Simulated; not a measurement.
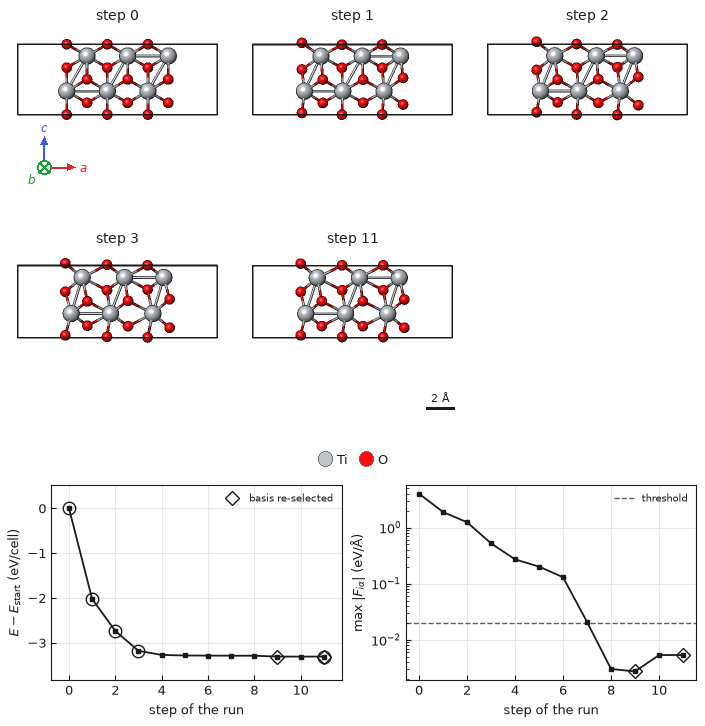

Frames of a relaxation of a wire of composition TiO₂, marked on the history of the run. The picture is a ball-and-stick view of the cell of the calculation, with the vacuum cut short, seen along the b axis.

Case: armchair ribbon, 6 formula units a period.

Theory: DFT PBE, scalar-relativistic, plane waves, PAW. Settings: plane-wave cutoff 420 eV; k-point mesh 1 × 1 × 7; occupations gaussian; smearing width 0.05 eV; no spin polarisation; cell relaxed at fixed a, b, alpha, beta, gamma; force threshold 0.02 eV/Å; at most 45 steps.

Question: Describe the path.

Answer: The largest moves relative to the structure's centre, 0.35 Å, are those of Ti atoms. By element the largest moves are Ti 0.35 Å, O 0.20 Å. Along the periodic axis the drawn cell goes c 5.178 → 5.283 Å (+2.0 %). Among the contacts that change: Ti–Ti 2.990 → 3.363 Å, O–Ti 1.977 → 2.256 Å, O–Ti 1.977 → 2.214 Å, Ti–Ti 2.990 → 2.775 Å. Bond angles that change, for instance: Ti–O–Ti 98.2° → 104.8°, Ti–O–Ti 98.2° → 92.8°, Ti–O–Ti 98.2° → 95.6°. The energy falls by 3.305 eV per cell of the calculation in 9 accepted moves (11 points after the start). Largest force component: 4 eV/Å at the start, 0.0054 eV/Å at the end. At 2 points the geometry stayed and the basis and grid were re-selected for the new cell (energy shift of 20.1 meV per cell of the calculation at most each time). Energy changes below include the shifts from bases selected anew. From step 0 to 1: Ti atoms move most (0.20 Å), energy −2.021 eV per cell of the calculation. From step 1 to 2: O atoms move most (0.12 Å), energy −0.713 eV per cell of the calculation. From step 2 to 3: Ti atoms move most (0.19 Å), energy −0.443 eV per cell of the calculation. From step 3 to 11: O atoms move most (0.06 Å), energy −0.129 eV per cell of the calculation.

Timing: the PBE cell relaxation behind this (18 atoms in its input) took 41 s of wall time on 4 threads of AMD EPYC 9R45 (Zen 5), with a peak memory of 2.2 GiB. Command: `dft run input.yaml --threads 4 --pin off --max-ram 9216MiB --backend cpu --events-out ev --progress --plain --runs-dir out`. The host was shared, and the program was a development build.
